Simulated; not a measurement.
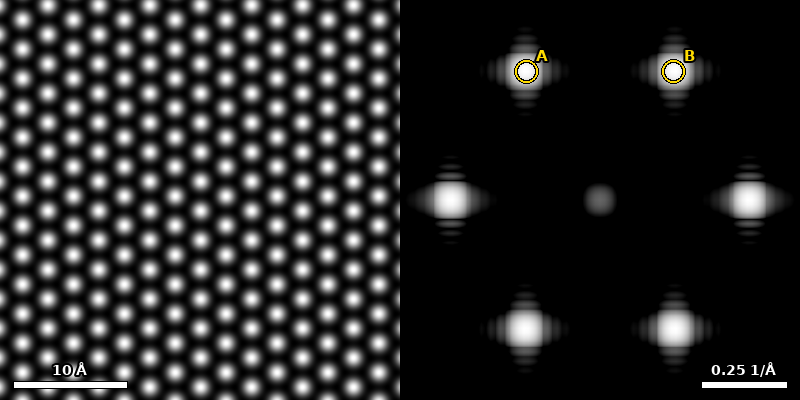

Dark-field STEM-like image of Pt (P6/mmm, No. 191) along [001]. Simulated incoherent Z contrast: every atom adds Z^1.7 spread by a probe of 1.30 Å full width; channelling and multiple scattering are left out. The probe carries 15 % of its weight in a tail 2.5 times as wide. Model: the end point of a relaxation with DFT, PBE, plane waves (420 eV) with PAW, scalar-relativistic; the starting structure was generated, so it need not be a known form of this composition.

The right panel is the modulus of the image's Fourier transform on a logarithmic scale.

a = 4.536 Å, b = 4.536 Å, c = 2.699 Å, α = 90.00°, β = 90.00°, γ = 120.00°

**Index the marked spots and give their plane spacings (the zone axis points at the viewer; indices equivalent by symmetry, or all signs reversed, are as good).**

A: (-1 -1 0), d = 2.27 Å; B: (-2 1 0), d = 2.27 Å. A and B enclose 60°, and every spot obeys the zone law hu + kv + lw = 0 for [001].

Run time: a run of the PBE relaxation behind this (3 atoms in its input) took 57 s of wall time on 2 threads of Arm Neoverse V1, with a peak memory of 0.43 GiB. The host was shared, so the time is rough. The program was a development build.
